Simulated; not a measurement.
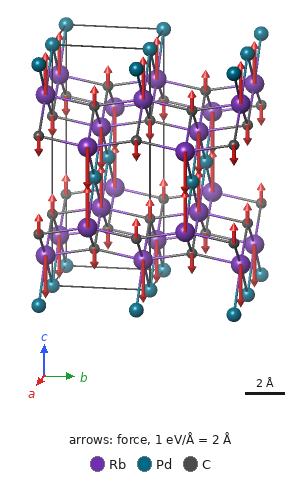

Starting geometry of crystalline Rb2PdC2 (built on the Y2TeS2-71 type type) with the computed forces as red arrows. A ball-and-stick model of the conventional cell (2 times the calculation's cell), repeated 2 × 2 × 1 with one cell outlined, seen slightly off an axis. Lengths and directions refer to the drawn axes.

All numbers below come from DFT, PBEsol, plane waves, PAW.

Input
```yaml
crystal:
  lattice:
    - [-2.00683018, 2.56063023, 6.4497496]
    - [2.00683018, -2.56063023, 6.4497496]
    - [2.00683018, 2.56063023, -6.4497496]
  atoms:
    - { symbol: Rb, position: [0.83347957, 0.33347957, 0.5] }
    - { symbol: Rb, position: [0.16652043, 0.66652043, 0.5] }
    - { symbol: Pd, position: [0.0, 0.0, 0.0] }
    - { symbol: C, position: [0.70348905, 0.70348905, 0.0] }
    - { symbol: C, position: [0.29651095, 0.29651095, 0.0] }
kpoints:
  mp_grid: { grid: [6, 6, 6] }
hamiltonian:
  xc: pbesol
scf:
  occupations: { method: fermi_dirac, width: 0.03 }
relax:
  f_tol: 0.01
  cell: {}
  max_steps: 120
```

Run as
```bash
dft run input.yaml --threads 2 --pin off --max-ram 29491MiB --backend cpu --events-out ev --progress --plain --runs-dir out
```

Is this structure relaxed? If not, where do the atoms go?

Answer. It isn't relaxed: the largest force vector, on Rb atoms, is 1.15 eV/Å. The final displacements have little in common with the starting forces (cosine between the two patterns 0.22). The largest moves relative to the cell, 1.01 Å, are those of C4 and C5. C4 goes along +c. Largest moves by element: C 1.01 Å, Rb 0.80 Å. Pd stays in place. Cell: a 4.014 → 2.813 Å (−29.9 %), b 5.121 → 2.779 Å (−45.7 %), c 12.899 → 21.657 Å (+67.9 %). Volume −36.1 %. Among the contacts that change: Rb1–Rb1 5.121 → 2.779 Å, Pd3–Pd3 5.121 → 2.779 Å, C4–C5 3.468 → 1.977 Å, Pd3–Pd3 (another image) 4.014 → 2.813 Å. Among the angles between lasting bonds that change: C4–Rb2–C4 158.9° → 56.2°, Rb2–C4–Rb2 158.9° → 56.2°, Pd3–Rb2–C4 97.7° → 142.1°. The space group stays Immm (No. 71). The energy falls by 1477 meV per atom in 30 accepted moves (34 points after the start). The largest force component goes from 1.2 to 0.00072 eV/Å. Pressure: 3.52 GPa at the start and 0.00 GPa at the end. The line search rejected the trial step at point 17 of the run, counted from 0. The SCF was repeated 3 times at an unchanged geometry on a basis and grid sized afresh for the cell, which shifted the energy by 214 meV per atom at most.

Run time: the PBEsol relaxation behind this (5 atoms in its input) took 90 s (wall time) on 2 threads of AMD EPYC 7R13 (Zen 3), with a peak memory of 0.63 GiB. The host was shared with other jobs. The program was a development build.
